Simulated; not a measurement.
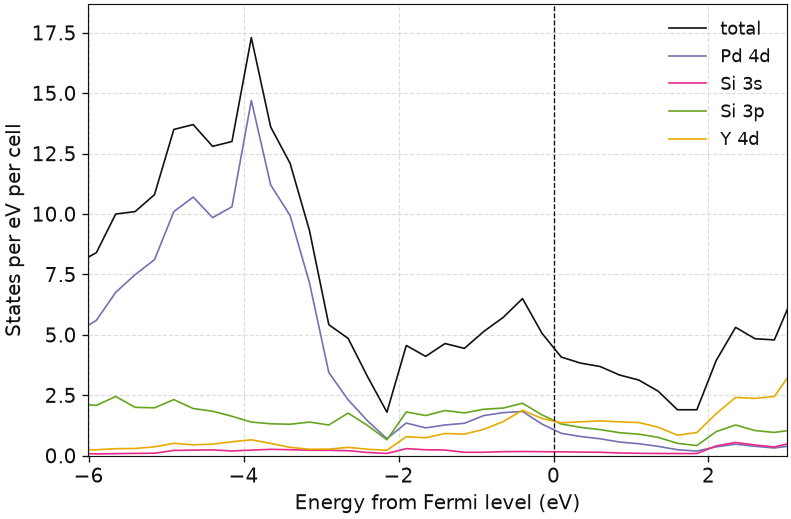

Density of states of YSi$_{2}$Pd$_{2}$, space group P1 (No. 1), 10 atoms in the cell, a distorted cell. Method: DFT with PBE, PAW plane waves, no spin polarisation, 3×5×4 k mesh, 420 eV cutoff, Fermi-Dirac smearing of 0.1 eV. Energies are counted from the Fermi level. The partial curves are projected on Löwdin-orthogonalised atomic shells.

It is a metal. The density of states at the Fermi level is about 4.6 per eV and cell (mean within 0.25 eV), or 0.46 per atom. By projected weight, the states within 0.3 eV of the Fermi level are Si 3p (35 %), Y 4d (35 %) and Pd 4d (25 %). The tallest peak in the window is at −3.9 eV; by projected weight it is Pd 4d (85 %).

The atoms aren't at rest in this cell (largest force 4.9 eV/Å), so the relaxed material can differ. The cell is at 15 GPa in this functional.

The run behind this (10 atoms in its input) needed 51 s of wall time on 2 threads (processor not recorded). The program was a development build.
